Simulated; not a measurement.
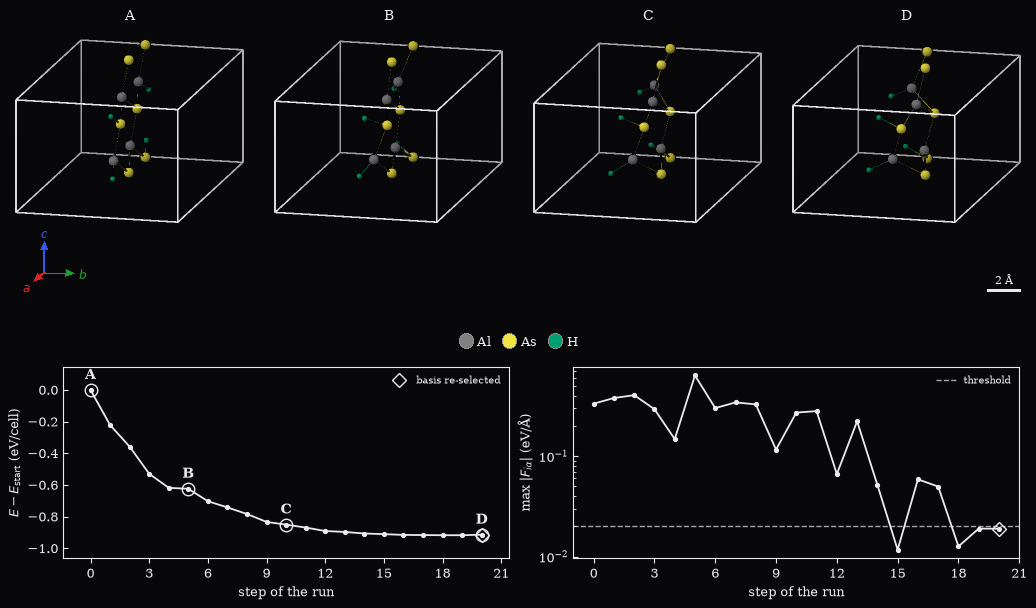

Frames of a relaxation of a wire of composition AlAsH, marked on the history of the run. Style: ball-and-stick. Shown: the cell of the calculation, with the vacuum cut short, slightly off an axis.

Case: armchair ribbon, 4 formula units a period, edges capped with H.

Method: DFT PBE, scalar-relativistic, plane waves, PAW.

Input
```yaml
crystal:
  lattice:
    - [17.8, 0.0, 0.0]
    - [0.0, 9.7, 0.0]
    - [0.0, 0.0, 7.0291140696]
  atoms:
    - { symbol: Al, position: [0.6709941391, 0.4774173181, 0.3333333333] }
    - { symbol: Al, position: [0.4430019536, 0.4774173181, 0.3333333333] }
    - { symbol: Al, position: [0.5569980464, 0.4774173181, 0.8333333333] }
    - { symbol: Al, position: [0.3290058609, 0.4774173181, 0.8333333333] }
    - { symbol: As, position: [0.5569980464, 0.5225826819, 0.1666666667] }
    - { symbol: As, position: [0.6709941391, 0.5225826819, 0.6666666667] }
    - { symbol: As, position: [0.3290058609, 0.5225826819, 0.1666666667] }
    - { symbol: As, position: [0.4430019536, 0.5225826819, 0.6666666667] }
    - { symbol: H, position: [0.7475129861, 0.5077341604, 0.2214598395] }
    - { symbol: H, position: [0.2524870139, 0.5077341604, 0.7214598395] }
    - { symbol: H, position: [0.7436870437, 0.4937816817, 0.7729464858] }
    - { symbol: H, position: [0.2563129563, 0.4937816817, 0.2729464858] }
basis:
  ecutwfc: 420
kpoints:
  mp_grid: { grid: [1, 1, 5] }
hamiltonian:
  xc: pbe
scf:
  occupations: { method: gaussian, width: 0.05 }
output:
  forces: true
  stress: true
  eigenvalues: true
  populations: true
  write_density: true
  write_potential: true
  elf: true
  volumetric_format: npy
relax:
  adjacent_minimum: "off"
  f_tol: 0.02
  max_steps: 45
  cell: { fix: [a, b, alpha, beta, gamma], stress_tol: 0.03 }
```

Command:
```bash
dft run input.yaml --threads 4 --pin off --max-ram 11264MiB --backend cpu --events-out ev --progress --plain --runs-dir out
```

What happens along the run?

Answer. The largest moves relative to the centre of the atoms, 2.43 Å, are those of H9 and H10. By element the largest moves are H 2.43 Å, As 1.26 Å, Al 1.10 Å. Along the periodic axis the drawn cell goes c 7.029 → 6.676 Å (−5.0 %). Some distances before and after: Al2–As7 2.384 → 2.443 Å, Al1–As6 2.384 → 2.418 Å, Al1–As5 2.384 → 2.412 Å, As6–H11 1.520 → 1.537 Å. Among the angles between lasting bonds that change: Al3–As6–H11 116.7° → 92.0°, Al3–As8–Al4 116.7° → 93.0°, Al1–As6–Al3 116.7° → 96.4°. Over 19 accepted moves (20 points after the start) the energy falls by 0.914 eV per cell of the calculation. Largest force component: 0.33 eV/Å at the start, 0.019 eV/Å at the end. At 1 point the geometry stayed and the basis and grid were re-selected for the new cell (energy shift of 3.1 meV per cell of the calculation at most each time). The run took 2.3 min on 4 threads of Arm Neoverse V1, with other jobs on the host, peak memory 1.3 GiB. Energy changes below include the shifts from bases selected anew. From step 0 to 5: H atoms move most (0.84 Å), energy −0.624 eV per cell of the calculation. From step 5 to 10: H atoms move most (0.95 Å), energy −0.226 eV per cell of the calculation. From step 10 to 20: H atoms move most (0.87 Å), energy −63.7 meV per cell of the calculation.

| step | E − E(0), meV/atom | largest force component, eV/Å | note |
| --- | --- | --- | --- |
| 0 | 0.00 | 0.3325 |  |
| 1 | -18.47 | 0.3787 |  |
| 2 | -29.81 | 0.4045 |  |
| 3 | -44.10 | 0.2934 |  |
| 4 | -51.49 | 0.1480 |  |
| 5 | -51.99 | 0.6350 |  |
| 6 | -58.53 | 0.3006 |  |
| 7 | -61.79 | 0.3425 |  |
| 8 | -65.28 | 0.3274 |  |
| 9 | -69.42 | 0.1161 |  |
| 10 | -70.86 | 0.2714 |  |
| 11 | -72.40 | 0.2806 |  |
| 12 | -74.22 | 0.0664 |  |
| 13 | -74.70 | 0.2220 |  |
| 14 | -75.53 | 0.0518 |  |
| 15 | -75.85 | 0.0117 |  |
| 16 | -76.26 | 0.0588 |  |
| 17 | -76.36 | 0.0498 |  |
| 18 | -76.42 | 0.0126 |  |
| 19 | -76.43 | 0.0190 |  |
| 20 | -76.17 | 0.0190 | same geometry, new basis |
